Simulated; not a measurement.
Run report: MoSe$_{2}$, band-structure calculation

- system: MoSe$_{2}$ (3 atoms in the cell)
- method: DFT, r2SCAN, plane waves, PAW, no spin polarisation

The structure was built on a prototype by a generator. The geometry comes from this level: r2scan-rvv10 (a point of a series of strains). It belongs to a series of runs on one base structure; here: biaxial_xy strain -2.1%. Figures and captions count atoms from 1; the log counts them from 0 in places.

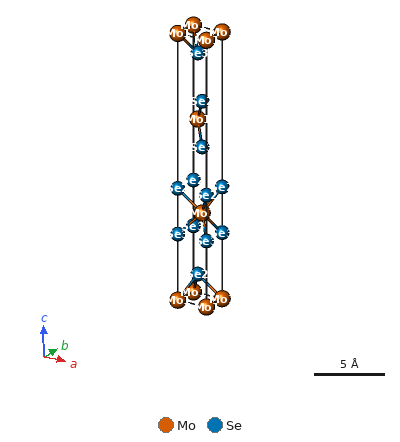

Figure 1. The structure as given in the input (ball-and-stick view of the cell 3 times as large as that of the calculation, set on its symmetry axes, seen slightly off an axis; atoms are numbered from 1 in the order of the input).

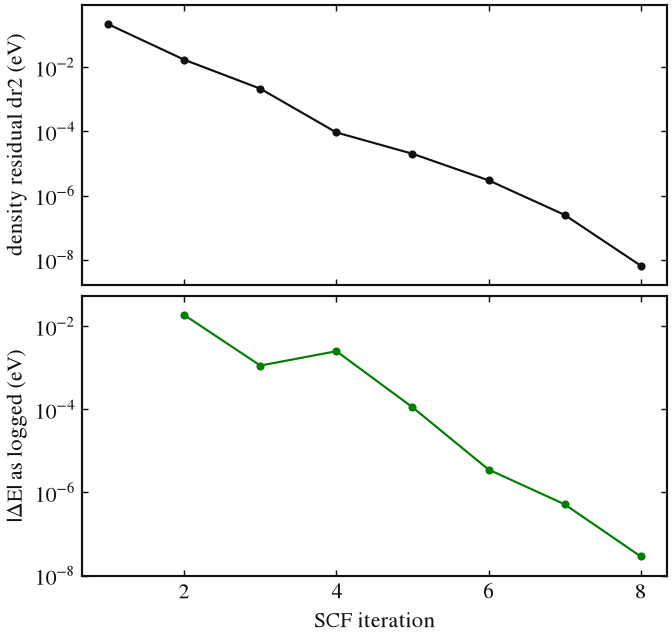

Figure 2. Convergence of the self-consistent field: density residual dr2 and size of the energy change against the SCF iteration. The residual falls at every step.

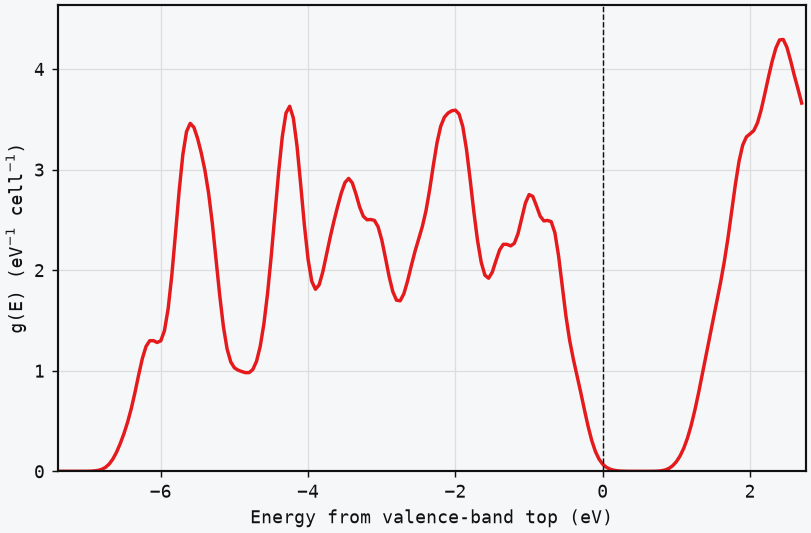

Figure 3. Density of states (the curve is built from the levels of the k mesh with Gaussians 0.3 eV wide, which also blur the band edges), with energies from the valence-band top. There is a gap of 1.07 eV on the k-point mesh. Small ripples come from the finite k-point mesh.

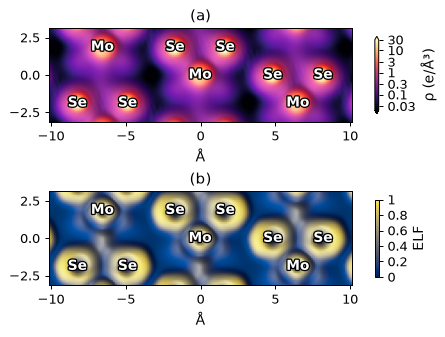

Figure 4. (a) valence pseudo-density; (b) electron localisation function on the (110) plane of the conventional cell. The section cuts through Mo and Se sites. Mo–Se (2.51 Å): the density is about 0.55 e/Å³ at the midpoint; the ELF is about 0.50 at the midpoint. Away from the nuclei the density in this plane falls to 0.02 e/Å³ at its lowest. The strong features right at Mo lie inside the PAW spheres (semicore, d or f shells) and say nothing about bonding. In a PAW calculation such maps are meaningful between the atoms, not at the nuclei.

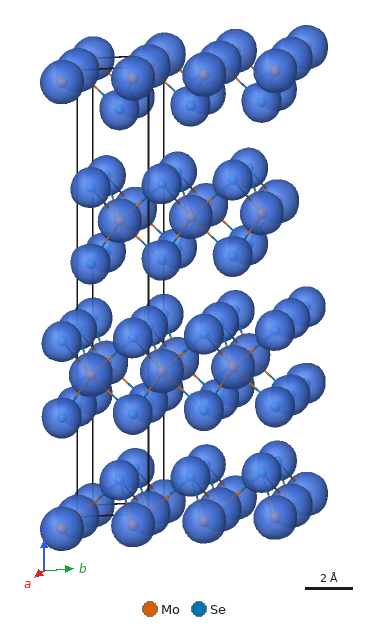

Figure 5. Isosurface of the valence charge density (pseudo) at 0.8 e/Å³ (blue), seen slightly off an axis. Sticks mark near contacts. The outline is the cell set on symmetry axes. At this value the density breaks into separate islands; it holds about 75 % of the electrons treated as valence (semicore included). It is pinched off along the Mo–Se (2.51 Å) contacts. On the grid the lowest density along these lines, outside the cores, is 0.55 e/Å³ (Mo–Se, 2.51 Å).

These pictures come from the run below.

Input:
```yaml
crystal:
  lattice:
    - [1.6192533149, 0.9348763372, 6.5331238605]
    - [-1.6192533149, 0.9348763372, 6.5331238605]
    - [0.0, -1.8697526745, 6.5331238605]
  atoms:
    - { symbol: Mo, position: [-2.62881e-05, -2.62881e-05, -2.62881e-05] }
    - { symbol: Se, position: [0.4189844388, 0.4189844388, 0.4189844388] }
    - { symbol: Se, position: [0.2477085162, 0.2477085162, 0.2477085162] }
kpoints:
  mp_grid: { grid: [10, 10, 10] }
  band_path:
    path:
      - [0.0, 0.0, 0.0]
      - [-0.5, -0.5, -0.5]
      - [-0.5, -0.1809128535, -0.8190871465]
      - [-0.1809128535, 0.1809128535, -0.5]
      - [0.0, 0.0, -0.5]
      - [0.0, 0.3404564267, -0.3404564267]
      - [-0.3404564267, 0.0, -0.6595435733]
      - [-0.5, 0.0, -0.5]
      - [-0.1628215681, 0.1628215681, -0.5]
      - [0.0, 0.1875, -0.1875]
    npoints: 1
hamiltonian:
  xc: r2scan
scf:
  occupations: { method: fixed }
  n_extra_bands: 4
output:
  forces: true
  stress: true
  eigenvalues: true
  write_density: true
  write_potential: true
  elf: true
  volumetric_format: npy
```

Launched with:
```bash
dft run input.yaml --threads 4 --pin off --max-ram 3686MiB --backend cpu --events-out ev --progress --plain --runs-dir out
```

The program's output:
```
basis.fft_grid_basis auto: the FFT boxes are laid along the combinations [[1, -1, 0], [0, 1, 0], [0, -1, 1]] of the cell's own vectors, 3.239, 6.795 and 3.239 Å long. The dense box has 24×50×24 points. Along the cell's own vectors, as sized, it would have 50×50×50, 4.34 times as many. Of the 6 symmetry operations that the crystal satisfies within crystal.symmetry.tolerance (time reversal apart; of a slab, those that keep its plane) the dense box along the cell's own vectors carries 6, and the one as laid loses 4 of those. basis.fft_grid_basis: typed keeps the cell's own vectors: state it where this run's energies or levels are differenced outside the engine with another run's, or held beside a run that keeps those vectors. Those combinations have planes normal to reciprocal vector 3, as the cell's own vectors have. Each planar average written beside output.write_density, output.write_potential has a row for each plane of the box: 24. The volumetric files lie along those combinations, not along the cell's own vectors: a cube or XSF file states them, and fields.json those of NumPy files.
scf.n_extra_bands = 4 over 23 filled bands (N_el = 46.0): the run solves 27 bands
Engine: dft, aarch64-unknown-linux-gnu
Pseudopotentials: kind: paw
Pseudopotential: Mo, paw, valence charge 14, recommended cutoff 500 eV (meta_gga), Mo.paw
Pseudopotential: Se, paw, valence charge 16, recommended cutoff 500 eV (meta_gga), Se.paw
Functional definition: r2SCAN
  parameter k0 = 0.174
  parameter k1 = 0.065
  parameter a1 = 4.9479
  exchange = r2scan_x(k0 = k0, k1 = k1, a1 = a1)
  correlation = r2scan_c
Crystal: 3 atoms, lattice volume = 59.339 Å³
Basis set: ecut = 500 eV, 1493 PW (Γ), FFT grids on a1−a2, a2, −a2+a3, exchange–correlation on 96×200×96 points (64 copies of the dense FFT grid, shifted against one another)
Bands: 27, of which v1, the nominal top of the filled ones, is band 23 counted from 1 (22 counted from 0)
Symmetry: 6 space group operations
Space group: R3m (ITA 160), of the structure as read, at distance tolerance 3.9e-5 Å
k-points: 116 of 1000 (time reversal used)
Non-local potential: Mo, projectors of the file, l = 0: 3, l = 1: 2, l = 2: 2, l = 3: 1
Non-local potential: Se, projectors of the file, l = 0: 2, l = 1: 2, l = 2: 3, l = 3: 1
PAW form: soft (Blöchl's): semilocal exchange-correlation on the pseudo side does not see the compensation charge
PAW frozen core: Mo, regenerated for the run's functional (the file was generated under x = pbe(κ = 0.804, μ = 0.2195149727645171), c = pbe(β = 0.06672455060314922))
PAW frozen core: Se, regenerated for the run's functional (the file was generated under x = pbe(κ = 0.804, μ = 0.2195149727645171), c = pbe(β = 0.06672455060314922))
PAW one-centre angular grid: Mo, 590 points (default); XC on 160 Gauss nodes
PAW one-centre angular grid: Se, 590 points (default); XC on 160 Gauss nodes
Initial density: superposition of atomic densities (neutral atoms: chi_scale 0, normalization atom), corrected by the library's trained network
Initial wavefunctions: pseudopotential atomic-orbital guess
Functional: x = r2scan, c = r2scan; τ floored in thin density (d = 2e-4 eV/Å³)
SCF iter   1: F=—  HF=-15925.997288 eV  |F-HF|=—  |Δ(HF+E_count)|=         —  Δρ=1.31e-2  dr2=2.19e-1  dr2_τ=3.36e-2  ethr=1.77e-3  ⟨swp⟩=4.7  Hψ=10980  notcnv=0  defer=212
preconditioner: auto → Resta (q_TF=auto, 2.615 Å⁻¹)  ε∞=6.9  [insulator: Δε(μ)=1.061 eV  Ē_g=8.431 eV  n_scr=22 (ndim 8)  ℏωp=20.5 eV  f_vac=0.042  ε∞_Penn≈6.9]
SCF iter   2: F=—  HF=-15926.016058 eV  |F-HF|=—  |Δ(HF+E_count)|=   1.88e-2  Δρ=5.28e-3  dr2=1.71e-2  dr2_τ=1.03e-2  ethr=4.77e-4  ⟨swp⟩=2.7  Hψ=5372  notcnv=0  defer=209
SCF iter   3: F=—  HF=-15926.017194 eV  |F-HF|=—  |Δ(HF+E_count)|=   1.14e-3  Δρ=3.04e-3  dr2=2.14e-3  dr2_τ=1.35e-4  ethr=3.73e-5  ⟨swp⟩=2.2  Hψ=4368  notcnv=0  defer=232
SCF iter   4: F=—  HF=-15926.019722 eV  |F-HF|=—  |Δ(HF+E_count)|=   2.53e-3  Δρ=3.34e-4  dr2=9.26e-5  dr2_τ=8.31e-6  ethr=4.65e-6  ⟨swp⟩=2.7  Hψ=6006  notcnv=0  defer=232
SCF iter   5: F=—  HF=-15926.019610 eV  |F-HF|=—  |Δ(HF+E_count)|=   1.13e-4  Δρ=1.91e-4  dr2=2.01e-5  dr2_τ=1.20e-6  ethr=2.01e-7  ⟨swp⟩=2.0  Hψ=5684  notcnv=0  defer=200
SCF iter   6: F=—  HF=-15926.019606 eV  |F-HF|=—  |Δ(HF+E_count)|=   3.57e-6  Δρ=5.65e-5  dr2=2.99e-6  dr2_τ=2.07e-7  ethr=4.36e-8  ⟨swp⟩=2.0  Hψ=5684  notcnv=0  defer=232
SCF iter   7: F=—  HF=-15926.019606 eV  |F-HF|=—  |Δ(HF+E_count)|=   5.20e-7  Δρ=1.67e-5  dr2=2.50e-7  dr2_τ=3.51e-9  ethr=6.51e-9  ⟨swp⟩=2.9  Hψ=5348  notcnv=0  defer=232
SCF iter   8: F=-15926.019606 eV  HF=-15926.019606 eV  |F-HF|=4.74e-9  |Δ(HF+E_count)|=   2.89e-8  Δρ=2.85e-6  dr2=6.56e-9  dr2_τ=1.80e-10  ethr=2.17e-10  ⟨swp⟩=12.0  Hψ=26084  notcnv=0
SCF 1 converged in 8 iterations: F = -15926.019606 eV  dr2 = 6.56e-9
  Residual-converged pass: ⟨swp⟩=1.0  Hψ=3596  notcnv=0  max |occ|·‖R‖ = 7.1e-9 eV (tolerance 1.0e-8 eV)  dr2=6.56e-9  dr2_τ=1.80e-10  dr2_onsite=6.40e-9  max |Δocc| = 0.0e0
  greatest PAW one-centre occupation: 1.000 electrons in one spin orbital (limit 2), on the Se atom at site 1 (counted from 0), in its partial waves of l = 2
NSCF: frozen V_eff on 10 k-points
SCF converged after 8 iterations
Free energy (F): -15926.019606 eV
Harris-Foulkes:  -15926.019606 eV  (|F-HF|=4.74e-9)
Internal energy: -15926.019606 eV  (E = F + TS)
E sigma→0 (E₀):  -15926.019606 eV
Fermi energy:    12.493092 eV
--- Per-component energies (eV) ---
  E_band       = -839.179506
  E_kinetic    = 681.294276
  E_local      = -5896.196767  (includes V_loc(G=0)·N_el)
  E_nonlocal   = -1047.545660
  E_hartree    = 2798.579561
  E_xc         = -376.960291
  E_vxc        = -470.171924  (∫ρ·V_xc dr)
  E_paw        = -7067.442216  (= ΣΔE_a)
  E_vpaw       = 269.001345  (= ΣTr[D̂ρ^β])
  E_aug_tail   = -0.000398  (compensation charges beyond the density's cutoff)
  E_vtau       = 27.282168  (kinetic-family band-sum trace: ∫τ·v_τ [+ j·A + Jᵃ·Aᵃ] dr)
  E_ewald      = -5013.997368
  E_core_change = -3.750744  (= ΣΔE_core)
  E_smearing   = -0.000000  (= −TS)
  E_closure    = -0.000000  (closes the sum)
  Σ components = -15926.019606   (vs F -15926.019606, Δ=0.00e0)
--- Forces (eV/Å), atoms counted from 1 ---
  atom   1  Mo    -0.00000000    -0.00000000     0.00020131
  atom   2  Se     0.00000000     0.00000000    -0.04336784
  atom   3  Se     0.00000000    -0.00000000     0.04314626
  max |Σ_I F_I| component: 2.03e-5 eV/Å
--- Stress (GPa, compression-positive) ---
        6.656376       0.000000       0.000000
        0.000000       6.656376       0.000000
        0.000000       0.000000       1.877789
  P = ⅓ Tr σ = 5.0635 GPa (50.635 kbar)
--- Band table (eV; the first three rows and the last of 116) ---
  k-point 0: bands = ["-50.5074", "-36.0298", "-36.0298", "-36.0293", "-36.0293", "-35.9922", "-35.9922", "-35.9906", "-35.9906", "-35.9773", "-35.9741", "-23.9634", "-23.7125", "-23.7125", "-2.9968", "-1.5744", "5.7920", "10.0450", "10.0450", "11.0885", "11.0885", "11.3193", "11.4803", "15.3489", "15.3489", "15.7025", "15.7025"]
  k-point 1: bands = ["-50.5043", "-36.0297", "-36.0293", "-36.0292", "-36.0287", "-35.9923", "-35.9922", "-35.9908", "-35.9906", "-35.9770", "-35.9738", "-23.9561", "-23.7451", "-23.7198", "-2.8387", "-1.4992", "5.9866", "9.6735", "10.1995", "10.3597", "10.8393", "11.3435", "11.8287", "15.0019", "15.1356", "15.4645", "15.5739"]
  k-point 2: bands = ["-50.4962", "-36.0297", "-36.0293", "-36.0277", "-36.0272", "-35.9927", "-35.9924", "-35.9913", "-35.9908", "-35.9763", "-35.9730", "-23.9369", "-23.8297", "-23.7390", "-2.3931", "-1.2881", "6.4813", "8.8031", "9.3483", "10.2956", "10.6181", "11.2766", "11.5052", "14.0949", "15.0276", "15.2996", "15.9303"]
  k-point 115: bands = ["-50.5074", "-36.0298", "-36.0298", "-36.0292", "-36.0292", "-35.9923", "-35.9923", "-35.9904", "-35.9904", "-35.9771", "-35.9743", "-23.9635", "-23.7125", "-23.7125", "-2.7158", "-1.9966", "6.9081", "8.9516", "10.0281", "10.0281", "11.1183", "11.1183", "12.4931", "15.4710", "15.4710", "15.5474", "15.5474"]
```

File bands.tsv:
```
# k_distance	band_0	band_1	band_2	band_3	band_4	band_5	band_6	band_7	band_8	band_9	band_10	band_11	band_12	band_13	band_14	band_15	band_16	band_17	band_18	band_19	band_20	band_21	band_22	band_23	band_24	band_25	band_26
# fermi_ev = 12.493092
# lock_threshold_ev = 1e-6
# [0, 0, 0] at k_distance = 0.000000
# [-0.5, -0.5, -0.5] at k_distance = 0.480871
# [-0.5, -0.1809128535, -0.8190871465] at k_distance = 1.719025
# [-0.1809128535, 0.1809128535, -0.5] at k_distance = 2.053598
# [0, 0, -0.5] at k_distance = 2.755594
# [0, 0.3404564267, -0.3404564267] at k_distance = 3.435722
# [-0.3404564267, 0, -0.6595435733] at k_distance = 3.759858
# [-0.5, 0, -0.5] at k_distance = 4.378935
# [-0.1628215681, 0.1628215681, -0.5] at k_distance = 5.052586
# [0, 0.1875, -0.1875] at k_distance = 5.633697
# levels_relative_to = fermi_ev
# free_energy_ev = -15926.019606
# largest_residual_norms_ev = 1.964e-3 5.799e-4 5.483e-4 5.929e-4 5.630e-4 5.431e-4 6.032e-4 5.331e-4 5.296e-4 5.969e-4 5.481e-4 2.438e-4 2.485e-4 2.611e-4 5.130e-4 6.439e-4 8.863e-4 1.118e-3 1.407e-3 1.515e-3 1.639e-3 1.055e-3 1.407e-3 1.485e-3 8.178e-4 2.120e-3 1.662e-3
0.000000	-63.000506	-48.522903	-48.522903	-48.522348	-48.522348	-48.485249	-48.485249	-48.483646	-48.483646	-48.470420	-48.467151	-36.456498	-36.205584	-36.205584	-15.489929	-14.067515	-6.701125	-2.448097	-2.448097	-1.404631	-1.404631	-1.173821	-1.012796	2.855783	2.855783	3.209443	3.209443
0.480871	-63.000509	-48.522920	-48.522920	-48.522331	-48.522331	-48.485408	-48.485408	-48.483486	-48.483486	-48.470168	-48.467403	-36.456560	-36.205590	-36.205590	-15.208847	-14.489651	-5.584986	-3.541458	-2.464985	-2.464985	-1.374826	-1.374826	0.000000	2.977883	2.977883	3.054343	3.054343
1.719025	-62.963883	-48.520308	-48.519150	-48.518704	-48.518409	-48.487532	-48.486624	-48.485277	-48.484367	-48.467178	-48.463884	-36.460932	-36.411791	-36.370110	-12.973573	-12.968005	-5.748784	-5.245128	-4.554920	-3.972653	-3.585559	-2.631340	-0.271231	1.560636	2.339433	3.223525	4.577504
2.053598	-62.963883	-48.520308	-48.519150	-48.518704	-48.518409	-48.487532	-48.486624	-48.485277	-48.484367	-48.467178	-48.463884	-36.460932	-36.411791	-36.370110	-12.973573	-12.968005	-5.748784	-5.245128	-4.554920	-3.972653	-3.585559	-2.631340	-0.271231	1.560636	2.339433	3.223525	4.577504
2.755594	-62.967867	-48.523248	-48.521862	-48.516812	-48.516387	-48.487263	-48.486034	-48.485519	-48.484321	-48.467456	-48.464082	-36.538980	-36.379446	-36.281930	-13.328808	-13.100486	-6.515108	-5.443353	-4.572261	-3.236338	-2.200330	-1.183548	-0.778236	1.991057	2.210979	3.836438	3.967471
3.435722	-62.963797	-48.520241	-48.519068	-48.518713	-48.518515	-48.487531	-48.486629	-48.485285	-48.484368	-48.467177	-48.463873	-36.458216	-36.415478	-36.369910	-12.967324	-12.963290	-5.755662	-5.225441	-4.605251	-3.980545	-3.519199	-2.678081	-0.259398	1.534422	2.340759	3.202160	4.600623
3.759858	-62.963797	-48.520241	-48.519068	-48.518713	-48.518515	-48.487531	-48.486629	-48.485285	-48.484368	-48.467177	-48.463873	-36.458216	-36.415478	-36.369910	-12.967324	-12.963290	-5.755662	-5.225441	-4.605251	-3.980545	-3.519199	-2.678081	-0.259398	1.534422	2.340759	3.202160	4.600623
4.378935	-62.967867	-48.523204	-48.521910	-48.516804	-48.516397	-48.487408	-48.486307	-48.485372	-48.484046	-48.467343	-48.464192	-36.538965	-36.379475	-36.281930	-13.223646	-13.215263	-6.372598	-5.634574	-4.237556	-3.148528	-2.801017	-1.015522	-0.975534	1.949511	2.404164	3.418252	4.319633
5.052586	-62.963786	-48.520226	-48.519045	-48.518676	-48.518584	-48.487521	-48.486631	-48.485293	-48.484373	-48.467181	-48.463866	-36.457399	-36.416536	-36.369882	-12.973985	-12.954108	-5.755370	-5.248155	-4.621980	-3.938322	-3.503015	-2.683773	-0.261745	1.518508	2.319559	3.169921	4.611019
5.633697	-62.976526	-48.522348	-48.521546	-48.518953	-48.518588	-48.486563	-48.486137	-48.484782	-48.484279	-48.468268	-48.464932	-36.428651	-36.399948	-36.286309	-14.082582	-13.380263	-5.564141	-4.362080	-4.252988	-3.366758	-2.292410	-1.438958	-0.943959	1.056168	2.233996	2.733196	4.237157
```

File rho_z.tsv:
```
# z_ang	rho[e/angstrom^3]
# format = dft-planar-average/11
# lattice	1.619253315	0.934876337	6.533123861
# lattice	-1.619253315	0.934876337	6.533123861
# lattice	0.000000000	-1.869752674	6.533123860
# sites	3
# site	42	0.000000000	0.000000000	-0.000515230
# site	34	0.000000000	-0.000000000	8.211831703
# site	34	0.000000000	-0.000000000	4.854931253
0.000000	6.959201e-1
0.283142	7.520394e-1
0.566285	8.273692e-1
0.849427	9.420149e-1
1.132569	1.100434e0
1.415712	1.260704e0
1.698854	1.351364e0
1.981996	1.352691e0
2.265139	1.322302e0
2.548281	1.298544e0
2.831423	1.232246e0
3.114566	1.063330e0
3.397708	8.183957e-1
3.680850	5.829069e-1
3.963993	4.132112e-1
4.247135	3.130183e-1
4.530278	2.650753e-1
4.813420	2.568096e-1
5.096562	2.826824e-1
5.379705	3.382306e-1
5.662847	4.153576e-1
5.945989	5.001599e-1
6.229132	5.781055e-1
6.512274	6.420154e-1
```

File v_z.tsv:
```
# z_ang	v_es[eV]	v_tot[eV]
# format = dft-planar-average/11
# xc	r2scan
# density_cutoff_ev	2000
# datasets	Mo=:simpson_from_first_knot:soft:shift=0	Se=:simpson_from_first_knot:soft:shift=0
# lattice	1.619253315	0.934876337	6.533123861
# lattice	-1.619253315	0.934876337	6.533123861
# lattice	0.000000000	-1.869752674	6.533123860
# sites	3
# site	42	0.000000000	0.000000000	-0.000515230
# site	34	0.000000000	-0.000000000	8.211831703
# site	34	0.000000000	-0.000000000	4.854931253
0.000000	4.456881e0	-7.501839e0
0.283142	3.949363e0	-8.502164e0
0.566285	3.782194e0	-9.047017e0
0.849427	3.856296e0	-9.245258e0
1.132569	4.203726e0	-9.036309e0
1.415712	4.852000e0	-8.368993e0
1.698854	5.703849e0	-7.380260e0
1.981996	6.584128e0	-6.296139e0
2.265139	7.355307e0	-5.307086e0
2.548281	7.977169e0	-4.433171e0
2.831423	8.506721e0	-3.639113e0
3.114566	9.048139e0	-2.775638e0
3.397708	9.677999e0	-1.708532e0
3.680850	1.037078e1	-5.552306e-1
3.963993	1.098367e1	4.785396e-1
4.247135	1.136795e1	1.261742e0
4.530278	1.150402e1	1.753379e0
4.813420	1.140300e1	1.859456e0
5.096562	1.097893e1	1.461083e0
5.379705	1.016690e1	4.613587e-1
5.662847	9.066868e0	-1.011250e0
5.945989	7.849614e0	-2.635105e0
6.229132	6.582024e0	-4.356849e0
6.512274	5.378787e0	-6.064160e0
```

Summary:

- outcome: converged
- space group (tolerance 0.01 Å): R3m (160)
- electrons treated: 46
- free energy: −15926.0196 eV
- Fermi energy: 12.493 eV
- gap on the k-point mesh: 1.07 eV
- pressure: 5.06 GPa
- largest force (length of the vector): 0.043 eV/Å
- hardware: 4 threads of Arm Neoverse V1, 112 GiB of memory available, shared host
- wall time: 20 s (CPU time 77 s)
- peak memory: 0.64 GiB
